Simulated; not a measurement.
Geometry relaxation, with input and output: TiSi

System: TiSi (F-43m, 2 atoms in the cell).
Method: DFT r2SCAN, scalar-relativistic, plane waves, PAW, no spin polarisation.

The structure was built on a prototype by a generator; it need not be a known phase.

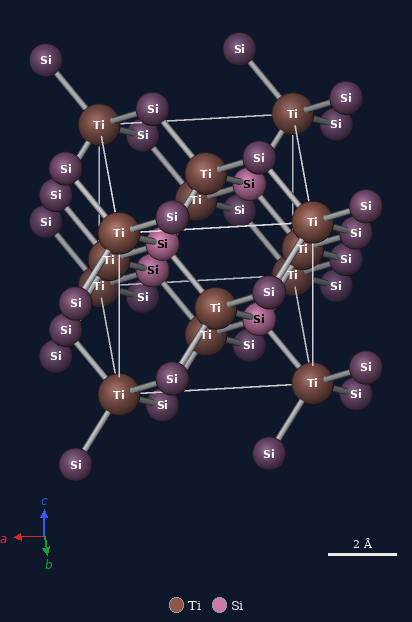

The starting structure (ball-and-stick view of the cell 4 times as large as that of the calculation, set on its symmetry axes, seen at an oblique angle; neighbours outside the cell are drawn fainter). An atom can appear more than once, as a periodic image. Near neighbours in the periodic cell (some may lie outside the picture): Ti has 4 Si at 2.51 Å; Si has 4 Ti at 2.51 Å.

### The input
```yaml
crystal:
  lattice:
    - [0.0, 2.8948783453, 2.8948783453]
    - [2.8948783453, 0.0, 2.8948783453]
    - [2.8948783453, 2.8948783453, 0.0]
  atoms:
    - { symbol: Ti, position: [0.0, 0.0, 0.0] }
    - { symbol: Si, position: [0.25, 0.25, 0.25] }
basis:
  ecutwfc: 500
kpoints:
  mp_grid: { grid: [10, 10, 10] }
hamiltonian:
  xc: r2scan
scf:
  occupations: { method: gaussian, width: 0.02 }
output:
  forces: true
  stress: true
  eigenvalues: true
  write_density: true
  write_potential: true
  elf: true
  volumetric_format: npy
relax:
  adjacent_minimum: "off"
  f_tol: 0.01
  max_steps: 80
  cell: { stress_tol: 0.05 }
```

Launch command:
```bash
dft run input.yaml --threads 1 --pin off --max-ram 2560MiB --backend cpu --events-out ev --progress --plain --runs-dir out
```

### What the program printed
```
Engine: dft, x86_64-unknown-linux-gnu
Pseudopotentials: kind: paw
Pseudopotential: Ti, paw, valence charge 12, recommended cutoff 500 eV (meta_gga), Ti.paw
Pseudopotential: Si, paw, valence charge 4, recommended cutoff 500 eV (meta_gga), Si.paw
Functional definition: r2SCAN
  parameter k0 = 0.174
  parameter k1 = 0.065
  parameter a1 = 4.9479
  exchange = r2scan_x(k0 = k0, k1 = k1, a1 = a1)
  correlation = r2scan_c
Crystal: 2 atoms, lattice volume = 48.520 Å³
Basis set: ecut = 500 eV, 1243 PW (Γ), exchange–correlation on 120×120×120 points (64 copies of the dense FFT grid, shifted against one another)
Bands: 12, of which v1, the nominal top of the filled ones, is band 8 counted from 1 (7 counted from 0)
Symmetry: 24 space group operations
Space group: F-43m (ITA 216), of the structure as read, at distance tolerance 3.6e-5 Å
k-points: 47 of 1000 (time reversal used)
Non-local potential: Ti, projectors of the file, l = 0: 3, l = 1: 2, l = 2: 3, l = 3: 1
Non-local potential: Si, projectors of the file, l = 0: 2, l = 1: 2, l = 2: 2
PAW form: soft (Blöchl's): semilocal exchange-correlation on the pseudo side does not see the compensation charge
PAW frozen core: Ti, regenerated for the run's functional (the file was generated under x = pbe(κ = 0.804, μ = 0.2195149727645171), c = pbe(β = 0.06672455060314922))
PAW frozen core: Si, regenerated for the run's functional (the file was generated under x = pbe(κ = 0.804, μ = 0.2195149727645171), c = pbe(β = 0.06672455060314922))
PAW one-centre angular grid: Ti, 590 points (default); XC on 160 Gauss nodes
PAW one-centre angular grid: Si, 302 points (default); XC on 160 Gauss nodes
Initial density: superposition of atomic densities (neutral atoms: chi_scale 0, normalization atom), corrected by the library's trained network
Initial wavefunctions: pseudopotential atomic-orbital guess
Functional: x = r2scan, c = r2scan; τ floored in thin density (d = 2e-4 eV/Å³)
SCF iter   1: F=—  HF=-3142.305454 eV  |F-HF|=—  |Δ(HF+E_count)|=         —  Δρ=1.99e-2  dr2=2.83e-1  dr2_τ=2.37e-2  ethr=1.77e-3  ⟨swp⟩=6.2  Hψ=3685  notcnv=0
preconditioner: auto → none  [insulator: Δε(μ)=0.428 eV  Ē_g=4.806 eV  σ=0.020 eV  W_gap=1.00  n_scr=14 (ndim 8)  ℏωp=15.1 eV  f_vac=0.000  D(μ)=0.00/eV (n_scr^D=0)  ε∞_Penn≈10.8]
SCF iter   2: F=—  HF=-3142.436832 eV  |F-HF|=—  |Δ(HF+E_count)|=   1.31e-1  Δρ=3.61e-2  dr2=9.30e-1  dr2_τ=3.95e-2  ethr=1.77e-3  ⟨swp⟩=3.4  Hψ=1532  notcnv=0  recentre
SCF iter   3: F=—  HF=-3142.300802 eV  |F-HF|=—  |Δ(HF+E_count)|=   1.36e-1  Δρ=5.14e-3  dr2=1.40e-2  dr2_τ=3.96e-4  ethr=1.77e-3  ⟨swp⟩=2.8  Hψ=1049  notcnv=0
SCF iter   4: F=—  HF=-3142.302518 eV  |F-HF|=—  |Δ(HF+E_count)|=   1.72e-3  Δρ=1.98e-3  dr2=2.98e-3  dr2_τ=8.31e-5  ethr=8.78e-5  ⟨swp⟩=2.9  Hψ=1287  notcnv=0
SCF iter   5: F=—  HF=-3142.302092 eV  |F-HF|=—  |Δ(HF+E_count)|=   4.27e-4  Δρ=4.18e-4  dr2=1.29e-4  dr2_τ=1.24e-6  ethr=1.86e-5  ⟨swp⟩=2.0  Hψ=831  notcnv=0
SCF iter   6: F=—  HF=-3142.302075 eV  |F-HF|=—  |Δ(HF+E_count)|=   1.70e-5  Δρ=3.90e-5  dr2=1.09e-6  dr2_τ=2.78e-8  ethr=8.03e-7  ⟨swp⟩=2.0  Hψ=655  notcnv=0
SCF iter   7: F=—  HF=-3142.302074 eV  |F-HF|=—  |Δ(HF+E_count)|=   2.84e-7  Δρ=7.17e-6  dr2=9.74e-9  dr2_τ=3.34e-9  ethr=6.25e-10  ⟨swp⟩=9.0  Hψ=3979  notcnv=0
SCF iter   8: F=-3142.302074 eV  HF=-3142.302074 eV  |F-HF|=6.04e-9  |Δ(HF+E_count)|=   7.24e-9  Δρ=3.20e-6  dr2=7.90e-9  dr2_τ=1.26e-10  ethr=6.09e-11  ⟨swp⟩=5.0  Hψ=2858  notcnv=0
SCF 1 converged in 8 iterations: F = -3142.302074 eV  dr2 = 7.90e-9
  greatest PAW one-centre occupation: 1.000 electrons in one spin orbital (limit 2), on the Ti atom at site 0 (counted from 0), in its partial waves of l = 1
relax step   1: F+E_penalty+E_count = -3142.30207435 eV  Δ(F+E_penalty+E_count) = +0.000e0 eV  max|allowed force component| = 4.857e-17 eV/Å  Δτ_max = 0.0000 Å  P = +0.137 GPa  Ω = 48.520 Å³  (8 SCF iters, dr2 threshold 1.00e-7 eV, accepted)
Crystal: 2 atoms, lattice volume = 48.619 Å³
Initial density: handed on by an earlier stage of this run
Initial wavefunctions: those handed on with the density
iter 1 solved again at ethr=1.13e-8 eV; its pass at ethr=3.10e-3 eV (dr2=1.80e-6 eV) is discarded
SCF iter   1: F=—  HF=-3142.302036 eV  |F-HF|=—  |Δ(HF+E_count)|=         —  Δρ=6.87e-5  dr2=2.29e-6  dr2_τ=2.99e-5  ethr=1.13e-8  ⟨swp⟩=2.0  Hψ=3950  notcnv=0
preconditioner: auto → none  [insulator: Δε(μ)=0.342 eV  Ē_g=4.615 eV  σ=0.020 eV  W_gap=1.00  n_scr=14 (ndim 8)  ℏωp=15.1 eV  f_vac=0.000  D(μ)=0.00/eV (n_scr^D=0)  ε∞_Penn≈11.7]
SCF iter   2: F=—  HF=-3142.302094 eV  |F-HF|=—  |Δ(HF+E_count)|=   5.76e-5  Δρ=6.12e-5  dr2=2.26e-6  dr2_τ=1.37e-7  ethr=1.13e-8  ⟨swp⟩=2.0  Hψ=940  notcnv=0
SCF iter   3: F=—  HF=-3142.302094 eV  |F-HF|=—  |Δ(HF+E_count)|=   4.62e-8  Δρ=4.79e-5  dr2=1.61e-6  dr2_τ=6.72e-8  ethr=1.13e-8  ⟨swp⟩=2.9  Hψ=930  notcnv=0
SCF iter   4: F=—  HF=-3142.302094 eV  |F-HF|=—  |Δ(HF+E_count)|=   1.00e-7  Δρ=9.72e-6  dr2=8.08e-8  dr2_τ=6.23e-9  ethr=1.01e-8  ⟨swp⟩=2.0  Hψ=751  notcnv=0
SCF iter   5: F=-3142.302094 eV  HF=-3142.302094 eV  |F-HF|=1.53e-9  |Δ(HF+E_count)|=   1.70e-8  Δρ=4.34e-6  dr2=7.06e-9  dr2_τ=5.59e-10  ethr=2.95e-10  ⟨swp⟩=7.0  Hψ=2607  notcnv=0
SCF 2 converged in 5 iterations: F = -3142.302094 eV  dr2 = 7.06e-9
relax step   2: F+E_penalty+E_count = -3142.30209359 eV  Δ(F+E_penalty+E_count) = -1.924e-5 eV  max|allowed force component| = 7.401e-17 eV/Å  Δτ_max = 0.0000 Å  P = +0.001 GPa  Ω = 48.619 Å³  energy of the carried Pulay correction = -2.362e-5 eV  (5 SCF iters, dr2 threshold 4.72e-8 eV, accepted)
Initial wavefunctions: pseudopotential atomic-orbital guess (no wavefunctions were taken with the density)
iter 1 solved again at ethr=6.65e-8 eV; its pass at ethr=3.10e-3 eV (dr2=1.06e-5 eV) is discarded
SCF iter   1: F=—  HF=-3142.302124 eV  |F-HF|=—  |Δ(HF+E_count)|=         —  Δρ=5.23e-6  dr2=6.49e-9  dr2_τ=9.05e-9  ethr=6.65e-8  ⟨swp⟩=3.0  Hψ=4948  notcnv=0
preconditioner: auto → none  [insulator: Δε(μ)=0.343 eV  Ē_g=4.616 eV  σ=0.020 eV  W_gap=1.00  n_scr=14 (ndim 8)  ℏωp=15.1 eV  f_vac=0.000  D(μ)=0.00/eV (n_scr^D=0)  ε∞_Penn≈11.6]
SCF iter   2: F=—  HF=-3142.302123 eV  |F-HF|=—  |Δ(HF+E_count)|=   1.11e-6  Δρ=3.94e-6  dr2=7.63e-9  dr2_τ=8.24e-10  ethr=4.06e-11  ⟨swp⟩=2.1  Hψ=939  notcnv=0
SCF iter   3: F=—  HF=-3142.302123 eV  |F-HF|=—  |Δ(HF+E_count)|=  7.69e-10  Δρ=2.87e-6  dr2=4.11e-9  dr2_τ=3.03e-10  ethr=4.06e-11  ⟨swp⟩=2.4  Hψ=789  notcnv=0
SCF iter   4: F=—  HF=-3142.302123 eV  |F-HF|=—  |Δ(HF+E_count)|=  4.75e-10  Δρ=1.07e-6  dr2=5.33e-10  dr2_τ=2.80e-11  ethr=2.57e-11  ⟨swp⟩=2.0  Hψ=631  notcnv=0
SCF iter   5: F=—  HF=-3142.302123 eV  |F-HF|=—  |Δ(HF+E_count)|=  1.63e-10  Δρ=2.12e-7  dr2=2.10e-11  dr2_τ=1.07e-12  ethr=3.33e-12  ⟨swp⟩=2.6  Hψ=749  notcnv=0
SCF iter   6: F=-3142.302123 eV  HF=-3142.302123 eV  |F-HF|=1.82e-12  |Δ(HF+E_count)|=  4.55e-12  Δρ=2.40e-8  dr2=1.88e-13  dr2_τ=5.47e-15  ethr=1.00e-12  ⟨swp⟩=5.0  Hψ=2061  notcnv=0
SCF 3 converged in 6 iterations: F = -3142.302123 eV  dr2 = 1.88e-13
relax step   3: F+E_penalty+E_count = -3142.30212275 eV  Δ(F+E_penalty+E_count) = -2.916e-5 eV  max|allowed force component| = 1.087e-16 eV/Å  Δτ_max = 0.0000 Å  P = +0.002 GPa  Ω = 48.619 Å³  stress off target by 1.51e-3 GPa  SCF on the basis re-selected at this cell (its energy is not comparable with the rows above)  (6 SCF iters)
```

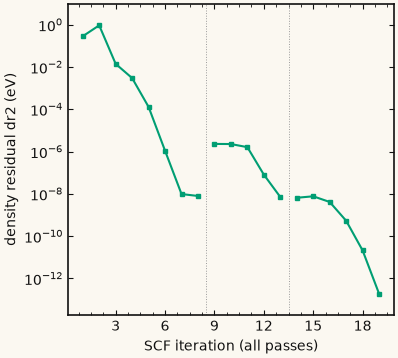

Convergence of the self-consistent field: density residual dr2 against the SCF iteration. The dotted lines part the SCF passes of the relaxation: geometry steps, rejected trials and re-solves on a re-selected basis. The passes take 8, 5 and 6 iterations.

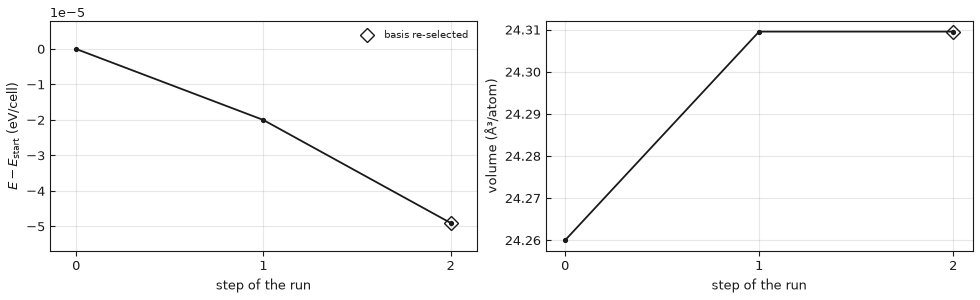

Progress of the relaxation, step by step (the first geometry is step 0 here and step 1 in the log). The atoms keep their places relative to the cell (all moves are under 0.005 Å). The volume changes by +0.2 %, with a = b = c 5.790 → 5.794 Å (+0.1 %). The space group stays F-43m (No. 216). After 1 geometry step the energy has fallen by next to nothing (0.0 meV per cell of the calculation). All forces vanish by symmetry, so only the cell relaxes. Pressure: 0.14 GPa at the start and 0.00 GPa at the end. A last SCF at the same geometry on a re-selected plane-wave basis shifts the energy by next to nothing (0.0 meV per cell of the calculation).

```
basis re-selected at this cell: Δ(F+E_penalty+E_count) = -2.916e-5 eV, ΔP = +0.000 GPa vs the last step (what re-selecting the basis moved, of the pressure what is left beyond the Pulay correction that the steps carried, after the strain that the cell walked since its last selection, with what the two solves' SCF thresholds leave and, on support functions, any second-order correction that the steps lacked; it is no measure of the basis error at this ecutwfc). This SCF's stress stands 1.51e-3 GPa from its target on what of the cell is left free (relax.cell.stress_tol is 5.00e-2 GPa) and its largest allowed force component is 1.09e-16 eV/Å (relax.f_tol is 1.00e-2 eV/Å): within both
SCF converged after 6 iterations
Free energy (F): -3142.302123 eV
Harris-Foulkes:  -3142.302123 eV  (|F-HF|=1.82e-12)
Internal energy: -3142.302123 eV  (E = F + TS)
E sigma→0 (E₀):  -3142.302123 eV
Fermi energy:    5.900566 eV
--- Per-component energies (eV) ---
  E_band       = -252.753831
  E_kinetic    = 309.649912
  E_local      = -1274.320098  (includes V_loc(G=0)·N_el)
  E_nonlocal   = 34.594085
  E_hartree    = 514.337096
  E_xc         = -142.649483
  E_vxc        = -179.736998  (∫ρ·V_xc dr)
  E_paw        = -1576.296517  (= ΣΔE_a)
  E_vpaw       = -182.526699  (= ΣTr[D̂ρ^β])
  E_aug_tail   = 0.000101  (compensation charges beyond the density's cutoff)
  E_vtau       = 10.911661  (kinetic-family band-sum trace: ∫τ·v_τ [+ j·A + Jᵃ·Aᵃ] dr)
  E_ewald      = -1007.287330
  E_core_change = -0.329890  (= ΣΔE_core)
  E_smearing   = -0.000000  (= −TS)
  E_closure    = -0.000000  (closes the sum)
  Σ components = -3142.302123   (vs F -3142.302123, Δ=0.00e0)
--- Forces (eV/Å), atoms counted from 1 ---
  atom   1  Ti    -0.00000000    -0.00000000    -0.00000000
  atom   2  Si    -0.00000000    -0.00000000    -0.00000000
  max |Σ_I F_I| component: 4.86e-16 eV/Å
--- Stress (GPa, compression-positive) ---
        0.001512      -0.000000      -0.000000
       -0.000000       0.001512      -0.000000
       -0.000000      -0.000000       0.001512
  P = ⅓ Tr σ = 0.0015 GPa (0.015 kbar)
--- Band table (eV; the first three rows and the last of 47) ---
  k-point 0: bands = ["-53.4313", "-28.6222", "-28.6222", "-28.6222", "-2.4232", "4.7877", "4.7877", "4.7877", "7.1788", "7.1788", "12.1661", "12.2578"]
  k-point 1: bands = ["-53.4312", "-28.6243", "-28.6226", "-28.6226", "-2.3128", "4.6516", "4.8278", "4.8278", "7.1525", "7.1525", "11.1884", "12.0187"]
  k-point 2: bands = ["-53.4308", "-28.6298", "-28.6234", "-28.6234", "-2.0001", "4.2972", "4.9257", "4.9257", "7.1169", "7.1169", "9.8059", "11.5131"]
  k-point 46: bands = ["-53.4296", "-28.6401", "-28.6343", "-28.6306", "-0.3586", "3.7891", "4.7076", "5.6260", "6.0722", "6.9889", "7.7659", "8.1774"]
--- Relaxed structure (2 steps of the walk, 2 accepted, 1 SCFs on fresh bases) ---
  F+E_penalty+E_count = -3142.30212275 eV   max|allowed force component| = 1.087e-16 eV/Å   (the final SCF, on the basis selected at the relaxed cell)
  cell:  # Å, volume = 48.6191 Å³
    - [2.8024546180925743e-34, 2.896847502827746, 2.896847502827746]
    - [2.896847502827746, 1.5031347497041988e-33, 2.896847502827746]
    - [2.896847502827746, 2.896847502827746, 1.6305190505265886e-33]
  atoms:
    - { symbol: Ti, position: [-2.273069835216559e-34, 2.0513069244637243e-34, 3.2710029336043167e-34] }
    - { symbol: Si, position: [0.25, 0.25, 0.25] }
```

### Trajectory as extended XYZ (Å, eV, eV/Å), 3 frames, from step=1 to step=3
```
2
Lattice="0.0000 2.8949 2.8949 2.8949 0.0000 2.8949 2.8949 2.8949 0.0000" Properties=species:S:1:pos:R:3:forces:R:3 step=1 energy=-3142.30207 pressure_GPa=0.14
Ti    0.0000    0.0000    0.0000    0.0000   0.0000   0.0000
Si    1.4474    1.4474    1.4474    0.0000   0.0000   0.0000
2
Lattice="0.0000 2.8968 2.8968 2.8968 0.0000 2.8968 2.8968 2.8968 0.0000" Properties=species:S:1:pos:R:3:forces:R:3 step=2 energy=-3142.30209 pressure_GPa=0.00
Ti    0.0000    0.0000    0.0000    0.0000   0.0000   0.0000
Si    1.4484    1.4484    1.4484    0.0000   0.0000   0.0000
2
Lattice="0.0000 2.8968 2.8968 2.8968 0.0000 2.8968 2.8968 2.8968 0.0000" Properties=species:S:1:pos:R:3:forces:R:3 step=3 energy=-3142.30212 pressure_GPa=0.00
Ti    0.0000    0.0000    0.0000    0.0000   0.0000   0.0000
Si    1.4484    1.4484    1.4484    0.0000   0.0000   0.0000
```

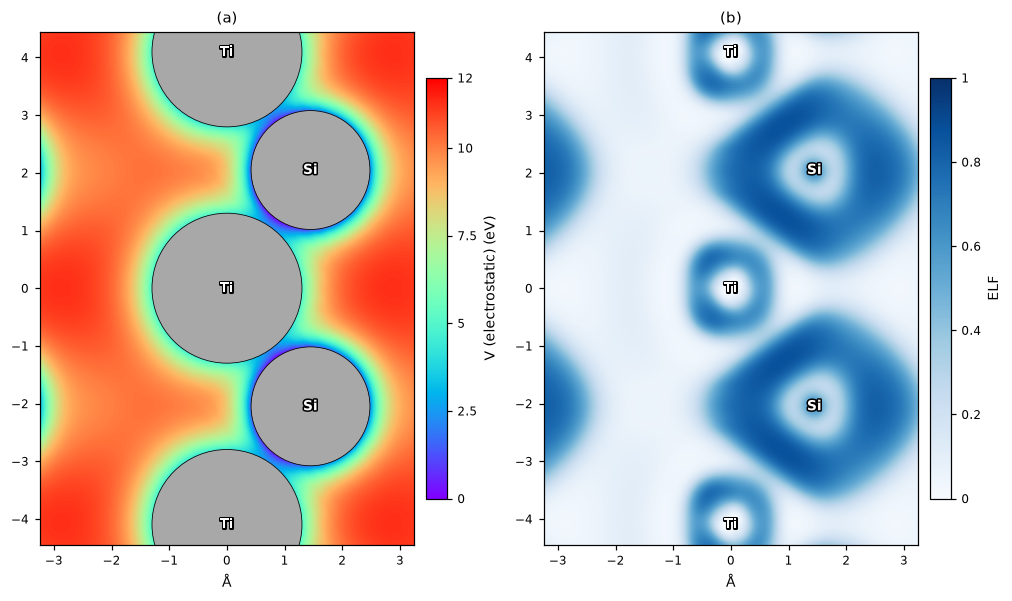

(a) electrostatic potential energy of an electron; (b) ELF on the (011) plane of the conventional cell. Grey discs, where drawn, cover atomic cores. Ti–Si (2.51 Å): the ELF is about 0.70 at the midpoint. The strong features right at Ti lie inside the PAW spheres (semicore, d or f shells) and say nothing about bonding. Outside the cores the potential energy rises away from the atoms and is highest about 2.5 Å from the nearest atoms; outside the discs it spans about 11 eV, and its zero is arbitrary. The fields are those of the smooth PAW valence density.

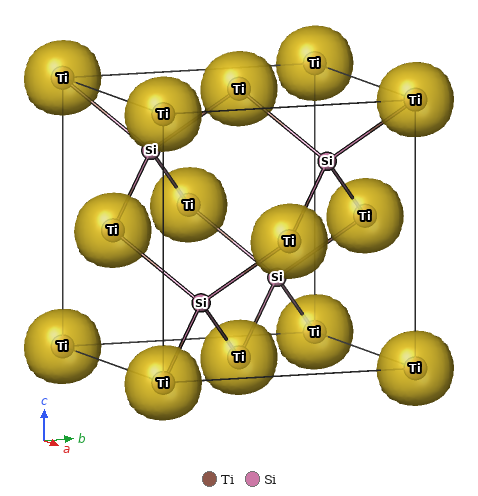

Isosurface of the valence pseudo-density at 1 e/Å³ (yellow), seen slightly off an axis. Sticks mark near contacts. The outline is the cell set on symmetry axes. At this value the density breaks into separate islands; it holds about 50 % of the electrons treated as valence (semicore included). It is pinched off along the Ti–Si (2.51 Å) contacts. On the grid the lowest density along these lines, outside the cores, is 0.42 e/Å³ (Ti–Si, 2.51 Å).

### Key numbers

```csv
quantity,value
outcome,converged
space group (tolerance 0.01 Å),F-43m (216)
electrons treated,16
free energy,−3142.3021 eV
Fermi energy,5.901 eV
gap on the k-point mesh,0.34 eV
pressure,0.00 GPa
final volume,48.62 Å³
largest force (length of the vector) at the end,under 0.001 eV/Å
final cell,"a = 4.097 Å, b = 4.097 Å, c = 4.097 Å, α = 60.00°, β = 60.00°, γ = 60.00°"
hardware,"1 thread of Intel Xeon @ 2.50GHz (Skylake/Cascade Lake), 192 GiB of memory available, shared host"
wall time,40 s
peak memory,0.55 GiB
```
